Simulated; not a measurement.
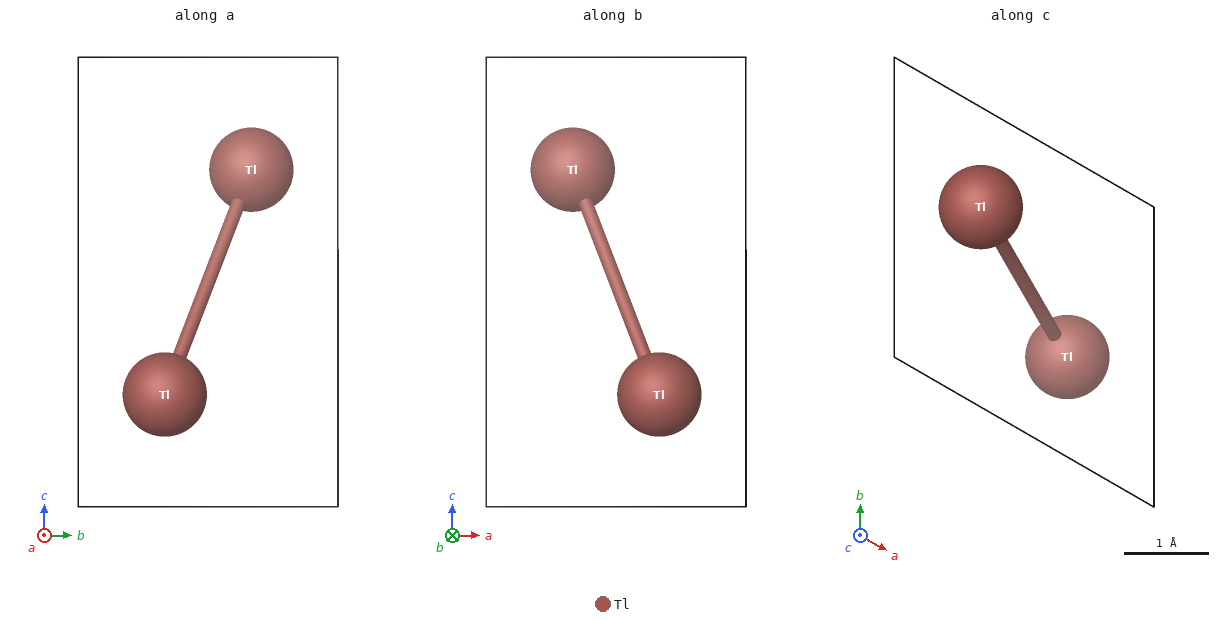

Crystal structure, ball-and-stick style, seen along the a axis, along the b axis and along the c axis. One conventional unit cell is framed, with atoms on its boundary repeated.

Lattice parameters: a = 3.6097 Å, b = 3.6097 Å, c = 5.4117 Å, α = 90.000°, β = 90.000°, γ = 120.000°.

**Give the structure in the form of a CIF in P1 with every atom of the cell.**

```cif
data_structure
_symmetry_space_group_name_H-M 'P 1'
_symmetry_Int_Tables_number 1
_cell_length_a 3.6097
_cell_length_b 3.6097
_cell_length_c 5.4117
_cell_angle_alpha 90.000
_cell_angle_beta 90.000
_cell_angle_gamma 120.000
_cell_volume 61.07
loop_
_atom_site_label
_atom_site_type_symbol
_atom_site_fract_x
_atom_site_fract_y
_atom_site_fract_z
_atom_site_occupancy
Tl1 Tl 0.3333 0.6667 0.7500 1
Tl2 Tl 0.6667 0.3333 0.2500 1
```

Provenance: the standard structure of this element. The cell was then set to another volume. It was relaxed at fixed volume with DFT r2SCAN, scalar-relativistic, plane waves, PAW.

Run time: a run of the r2SCAN fixed-volume relaxation behind this (2 atoms in its input) needed 13 s on 2 threads (processor not recorded). The program was a development build.
